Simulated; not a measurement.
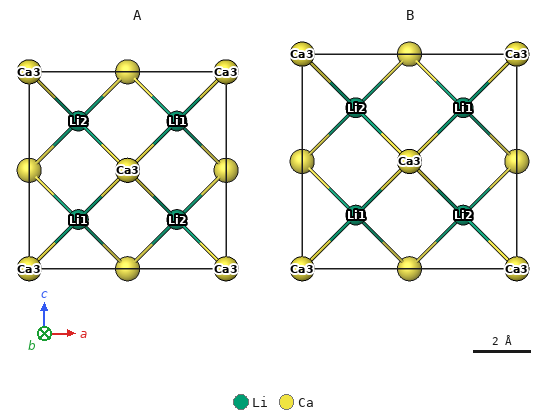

Two geometries of crystalline Li2Ca (built on the fluorite_225 type), drawn at one scale. One is the start of a relaxation, the other its converged end. The picture is a ball-and-stick view of the conventional cell (4 times the calculation's cell), seen along the b axis. Lengths and directions refer to the drawn axes.

Computed with DFT PBE, scalar-relativistic, plane waves, PAW. Settings: plane-wave cutoff 420 eV; k-point mesh 12 × 12 × 12; occupations gaussian; smearing width 0.1 eV; no spin polarisation; cell and atoms relaxed; force threshold 0.01 eV/Å; at most 80 steps.

Q: Which of the two is the end point?

A: Structure B is the relaxed one. Case: fluorite type (Fm-3m, No. 225). The energy falls by 0.241 eV per cell of the calculation in 3 accepted moves (4 points after the start). All forces vanish by symmetry, so only the cell relaxes. Pressure: 3.74 GPa at the start and 0.05 GPa at the end. The SCF was repeated once at an unchanged geometry on a basis and grid sized afresh for the cell, which shifted the energy by 0.9 meV per cell of the calculation at most. The atoms keep their places relative to the cell (all moves are under 0.005 Å). Cell: a = b = c 6.923 → 7.545 Å (+9.0 %). Volume +29.5 %. Among the contacts that change: Li1–Ca3 2.998 → 3.267 Å. The space group stays Fm-3m (No. 225).

The PBE cell relaxation behind this (3 atoms in its input) needed 26 s of wall time on one thread of Arm Neoverse V1, with a peak memory of 0.4 GiB. Launch command: `dft run input.yaml --threads 1 --pin off --max-ram 2560MiB --backend cpu --events-out ev --progress --plain --runs-dir out`. The host was shared, so the time is rough. The program was a development build.
